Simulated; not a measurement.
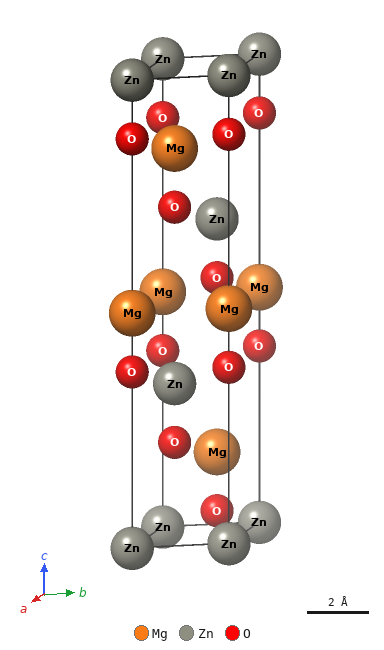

The crystal in a spheres-only representation, seen slightly off an axis. The frame is the conventional unit cell; atoms at its boundary are shown with their periodic copies.

MgZnO2, space group R3m (No. 160), a = 3.27 Å, b = 3.27 Å, c = 15.90 Å, α = 90.00°, β = 90.00°, γ = 120.00°.

Electronic-structure method: DFT PBE, scalar-relativistic, plane waves, PAW. Parameters: a kinetic-energy cutoff of 420 eV, k-points about 0.19 Å⁻¹ apart, Gaussian smearing of 0.02 eV, no spin polarisation.

Question: Is the electronic structure metallic or gapped?

Answer: A semiconductor at this level, with a gap of 1.64 eV on the k-mesh (the true edges may lie between mesh points, so the gap can be somewhat smaller).

The initial geometry was a structure type filled with these elements by a generator (whether the compound takes this form wasn't checked). The geometry is the end of a relaxation with DFT PBE, scalar-relativistic, plane waves, PAW.

Run time: the PBE cell relaxation behind this (4 atoms in its input) needed 2.3 min of wall time on one thread of Intel Xeon at 2.7 GHz, with a peak memory of 0.53 GiB. The host was shared, and the program was a development build.
